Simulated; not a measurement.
Ti (P6/mmm, No. 191): the geometry relaxed with DFT, PBEsol, plane waves (420 eV) with PAW, scalar-relativistic; the starting structure was generated, so it need not be a known form of this composition.

```xyz
3
Lattice="4.5161 0.0000 0.0000 -2.2581 3.9111 0.0000 0.0000 0.0000 2.7991" Properties=species:S:1:pos:R:3 pbc="T T T"
Ti    0.0000    0.0000    0.0000
Ti    0.0000    2.6074    1.3995
Ti    2.2581    1.3037    1.3995
```

**What will a map of the projected electrostatic potential along [100] show? Computed as the sum of neutral-atom potentials (tabulated electron scattering factors, B = 0.5 Å²) projected along the beam and smoothed by 0.25 Å; brighter is more positive.**

The columns repeat on a rectangular net of 2.80 × 3.91 Å (plane group p2mm). All columns are alike (Ti). The shortest distance between visible columns is 1.30 Å in projection. Along the beam the structure repeats every 4.52 Å (by the cell; the image doesn't show it).

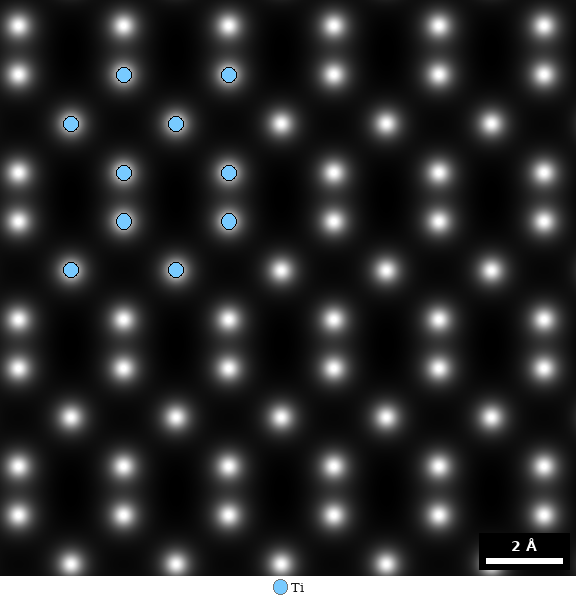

The simulated image, with the columns of the model marked in one corner.

**What mean inner potential do neutral atoms give for this crystal?**

About 25 V (the sum of the forward scattering factors over the cell volume; bonding usually lowers the true value).

The PBEsol relaxation behind this (3 atoms in its input) took 9.2 s (wall time) on 2 threads (processor not recorded). The program was a development build.
